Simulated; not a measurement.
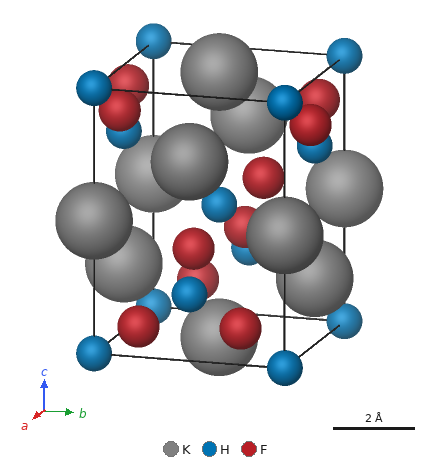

Crystal structure, spheres-only style, seen slightly off an axis. The outline marks the conventional unit cell.

KHF₂, space group I-42d (No. 122), a = 4.94 Å, b = 4.94 Å, c = 6.76 Å, α = 90.00°, β = 90.00°, γ = 90.00°.

Calculation details: DFT, r2SCAN+rVV10, plane waves, PAW; a cutoff energy of 500 eV, k-points about 0.30 Å⁻¹ apart, Fermi-Dirac smearing of 0.03 eV, no spin polarisation.

> Classify it as metallic or gapped, with the value.

An insulator at this level, with a gap of 6.14 eV, direct.

The structure was taken from a structure type filled with these elements by a generator (whether the compound takes this form wasn't checked). It is drawn as it came out of a relaxation with DFT, r2SCAN+rVV10, plane waves, PAW.

Time and hardware: the r2SCAN+rVV10 relaxation behind this (8 atoms in its input) took 37 s of wall time on 4 threads of Arm Neoverse V1, with a peak memory of 0.64 GiB. The host was shared with other jobs. The program was a development build.
